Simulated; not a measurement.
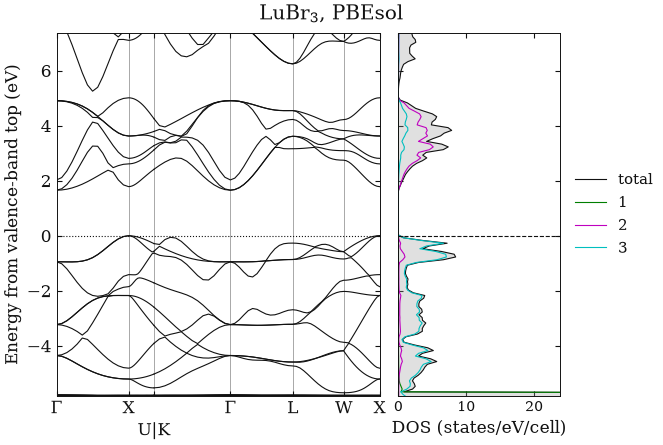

Band structure and density of states. Energies are counted from the top of the valence band. The partial curves are projected on Löwdin-orthogonalised atomic shells.

Structure: LuBr$_{3}$, space group Fm-3m, 4 atoms in the cell, BiF3 type; a = 5.08 Å, b = 5.08 Å, c = 5.08 Å, α = 60.00°, β = 60.00°, γ = 60.00°.

DFT PBEsol, scalar-relativistic, plane waves, PAW, no spin polarisation, 8×8×8 k mesh, 420 eV cutoff.

The numbered curves are projections. Which is which? The candidates: Br 4p, Lu 4f, Lu 5d.

1 is Lu 4f; 2 is Lu 5d; 3 is Br 4p.

Is there a gap? Give its size, its kind and where the band edges lie.

A semiconductor. The gap along this path is 1.65 eV and indirect, from the valence-band top at X to the conduction-band bottom at Γ; the smallest direct gap is 1.78 eV, at X.

The structure was built from a prototype or by substitution, so it need not be a known phase. Spin-orbit coupling is left out, which matters for Lu.

Cost: the PBEsol single point behind this (4 atoms in its input) took 13 s of wall time on 4 threads of Arm Neoverse N1. Launch command: `dft run input.yaml --threads 4 --pin off --max-ram 4096MiB --backend cpu --events-out ev --progress --plain --runs-dir out`. The host was shared with other jobs. The program was a development build.
